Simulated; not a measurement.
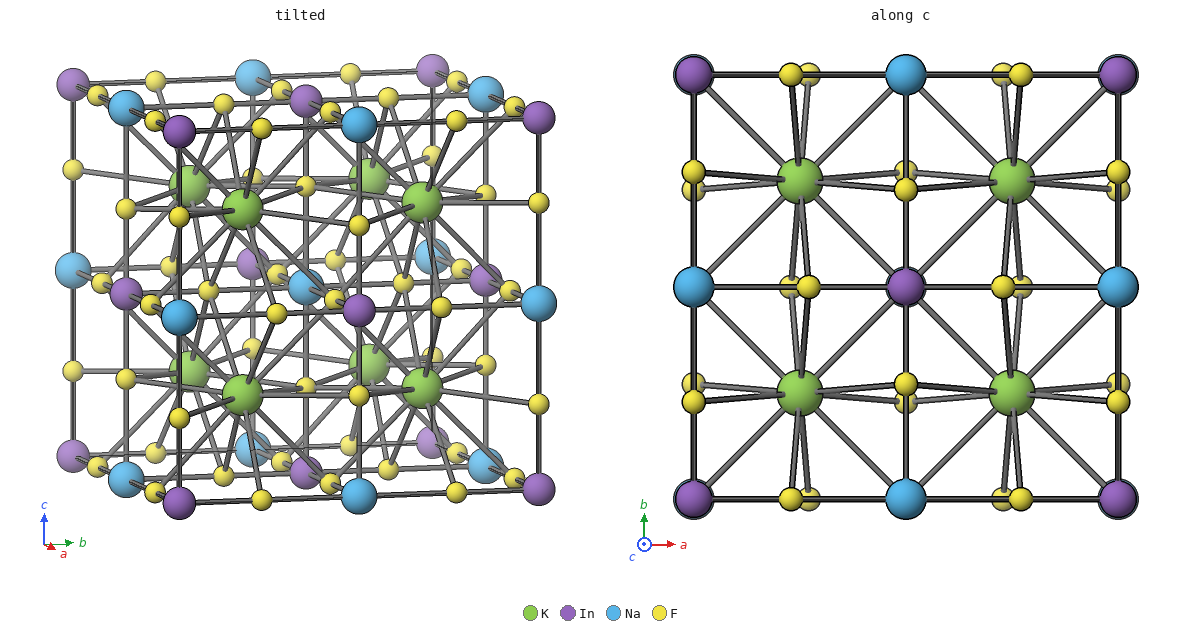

The crystal in a ball-and-stick representation, seen slightly off an axis and along the c axis. One conventional unit cell is framed, with atoms on its boundary repeated. Cell: a = 8.67 Å, b = 8.67 Å, c = 8.67 Å, α = 90.00°, β = 90.00°, γ = 90.00°.

Shown is a generated cell, made by putting these elements into a known structure type (the compound may or may not exist in this form), as it stood before any relaxation. An electronic-structure calculation with the program was run on it.

What structure is drawn here?

The structure is one of K2NaInF6. Space group: Fm-3m (No. 225). Lattice: face-centred cubic. Structure type: double perovskite (elpasolite, K₂NaAlF₆ type). Counting shared atoms by their share gives 8 K, 4 Na, 4 In, 24 F, or 40 atoms. Around each K lie twelve F in a cuboctahedral arrangement at about 3.1 Å. Each In atom has six F in an octahedral arrangement at about 2.0 Å around it. The coordination shell of Na holds six F in an octahedral arrangement at about 2.3 Å. F is linked to four K, one In and one Na in a distorted octahedral arrangement (about 3.1 Å to K, 2.0 Å to In, 2.3 Å to Na). With all bonds counted the structure is a three-dimensional framework. Leaving out the bonds to K and Na, what remains is separate InF6 groups.

Run with DFT, PAW plane waves, PBE and these settings: plane waves up to 420 eV, k-points about 0.25 Å⁻¹ apart, Gaussian smearing of 0.05 eV, no spin polarisation.

What is the electronic character?

An insulator at this level, with a gap of 5.66 eV on the k-mesh.

What charge does Bader's analysis assign to each element?

K +0.90 e; Na +0.90 e; In +2.12 e; F -0.80 e.

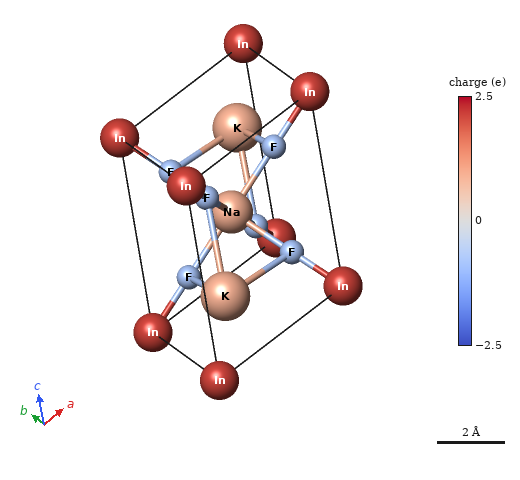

The atoms coloured by those charges. The run's cell of 10 atoms is drawn, so axes and origin can differ from the first picture.

Has the structure come to rest?

No. The largest force is 2.30 eV/Å, on F. The pressure is 7.2 GPa, so the cell would expand.

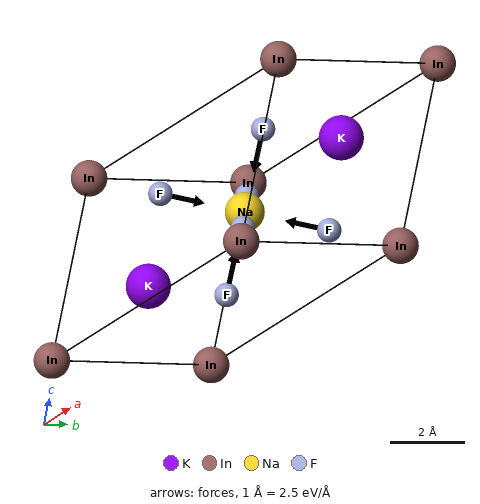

The forces as arrows. The run's cell of 10 atoms is drawn, so axes and origin can differ from the first picture.

The run behind this (10 atoms in its input) took 65 s (wall time) on one thread (processor not recorded). The program was a development build.
